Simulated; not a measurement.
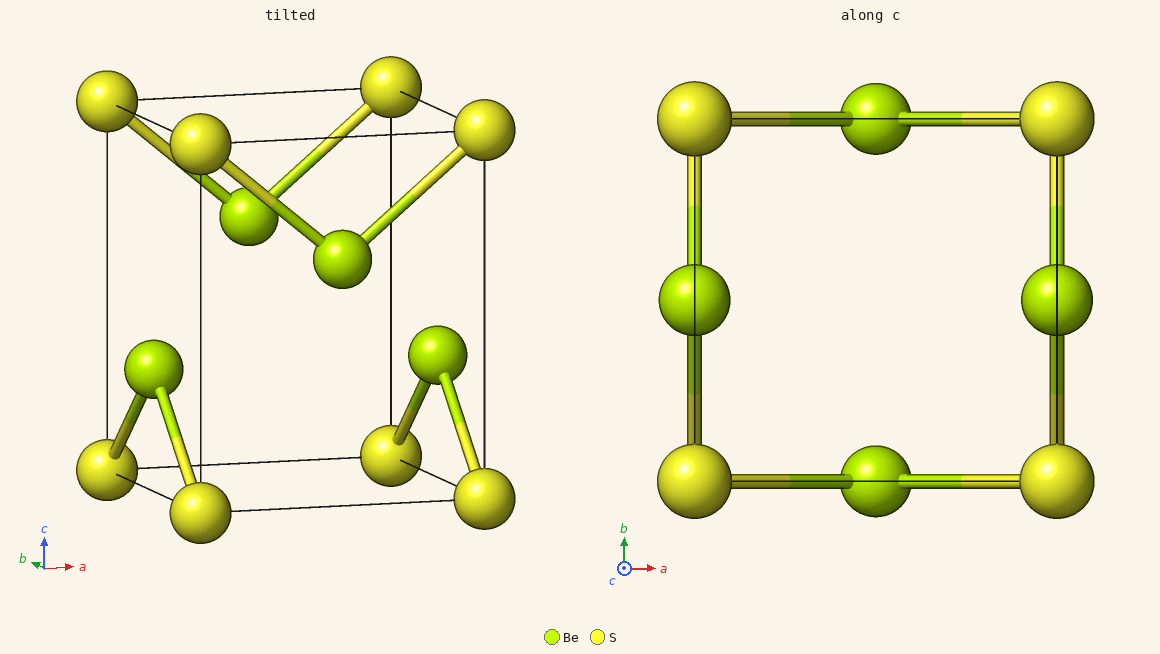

Structure drawing (ball-and-stick), viewed slightly off an axis and along the c axis. Atoms at the boundary of the conventional unit cell (the box) are drawn once for each face, edge or corner they touch. Cell: a = 3.16 Å, b = 3.16 Å, c = 3.94 Å, α = 90.00°, β = 90.00°, γ = 90.00°.

Provenance: a structure type filled with these elements by a generator (whether the compound takes this form wasn't checked). Earlier steps of the study may have refined or changed the cell and positions. It went into a calculation with the program.

Question: What can be read from this drawing?

Answer: The stoichiometry is Be2S. Space group P-4m2 (No. 115), lattice primitive tetragonal. The cell has 3 atoms, namely 2 Be, 1 S. Each Be atom has two S in a bent arrangement at about 2.0 Å around it. S bonds to four Be in a distorted tetrahedral arrangement at about 2.0 Å. The contacts within bonding distance build Be2S layers parallel to (001).

Computational set-up: DFT PBE, scalar-relativistic, plane waves, PAW, plane-wave cutoff 420 eV, k-grid 14×14×12, Gaussian smearing of 0.1 eV, no spin polarisation.

Question: Predict the gap.

Answer: No gap: in this calculation bands cross the Fermi level.

Question: What net charge does each kind of atom have (Bader)?

Answer: Be +0.95 e; S -1.91 e.

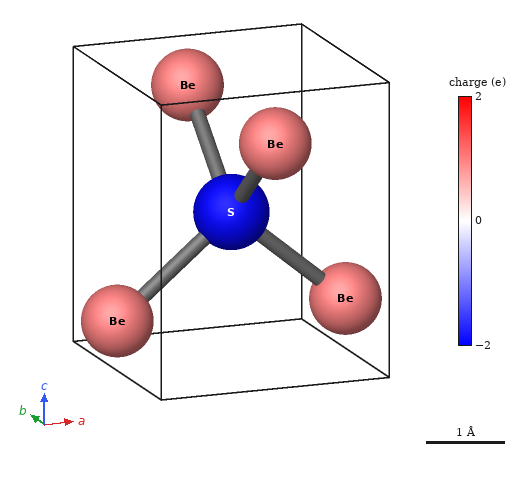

The atoms coloured by those charges. The run's cell of 3 atoms is drawn, so axes and origin can differ from the first picture.

Question: Is this an equilibrium geometry for the method given?

Answer: Yes. All forces vanish to within 0.01 eV/Å. The pressure is 0.0 GPa, close to zero.

Timing: the PBE single point behind this (3 atoms in its input) needed 75 s (wall time) on one thread of Arm Neoverse V1, with a peak memory of 0.41 GiB. The command was `dft run input.yaml --threads 1 --pin off --max-ram 2048MiB --backend cpu --events-out ev --progress --plain --runs-dir out`. The host was shared, so the time is rough. The program was a development build.
